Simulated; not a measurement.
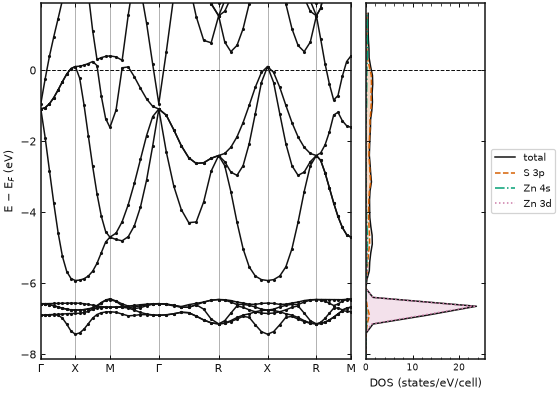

Band structure and density of states. Energies are counted from the Fermi level. The path runs straight from each named point to the next. The partial curves are projected on Löwdin-orthogonalised atomic shells.

Question: Which Bravais lattice do the labels of the path belong to?

Answer: A simple cubic lattice: the path Γ–X–M–Γ–R–X–R–M runs through the special points of its Brillouin zone.

System: ZnS, space group Pm-3m (No. 221), 2 atoms in the cell, a structure borrowed from another compound.

DFT with PBEsol, PAW plane waves, no spin polarisation, 10×10×10 k mesh, 420 eV cutoff, Gaussian smearing of 0.01 eV.

Question: Does this material conduct, going by its bands?

Answer: A metal: 3 bands cross the Fermi level along this path.

The structure was built from a prototype or by substitution, so it need not be a known phase. The cell is at −9 GPa in this functional.

Timing: the run behind this (2 atoms in its input) took 11 s of wall time on one thread (processor not recorded). The program was a development build.
